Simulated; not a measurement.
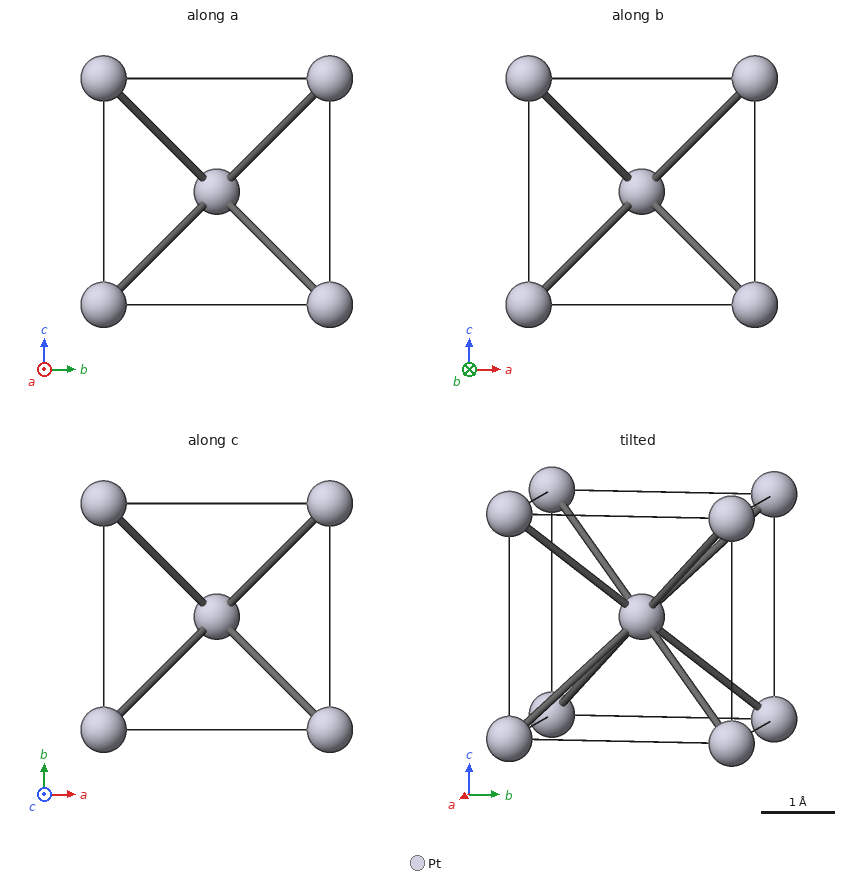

The crystal in a ball-and-stick representation, seen along the a axis, along the b axis, along the c axis and slightly off an axis. The parallelepiped is the conventional unit cell.

Lattice parameters: a = 3.1186 Å, b = 3.1186 Å, c = 3.1186 Å, α = 90.000°, β = 90.000°, γ = 90.000°.

Q: Transcribe the picture into a CIF with its space group and independent sites.

A:
```cif
data_structure
_symmetry_space_group_name_H-M 'I m -3 m'
_symmetry_Int_Tables_number 229
_cell_length_a 3.1186
_cell_length_b 3.1186
_cell_length_c 3.1186
_cell_angle_alpha 90.000
_cell_angle_beta 90.000
_cell_angle_gamma 90.000
_cell_volume 30.33
loop_
_atom_site_label
_atom_site_type_symbol
_atom_site_symmetry_multiplicity
_atom_site_Wyckoff_symbol
_atom_site_fract_x
_atom_site_fract_y
_atom_site_fract_z
_atom_site_occupancy
Pt1 Pt 2 a 0.0000 0.0000 0.0000 1
```

The structure was taken from a structure type filled with this element by a generator (whether the element takes this form wasn't checked). The cell was then set to another volume. It was run through an electronic-structure code as a DFT input.

At this level of theory the cell isn't at rest (compressed, at 5 GPa), so its distances can differ from those at equilibrium, the more so the softer the solid.

Run time: the r2SCAN single point behind this needed 3.5 s (wall time) on 2 threads (processor not recorded). The program was a development build.
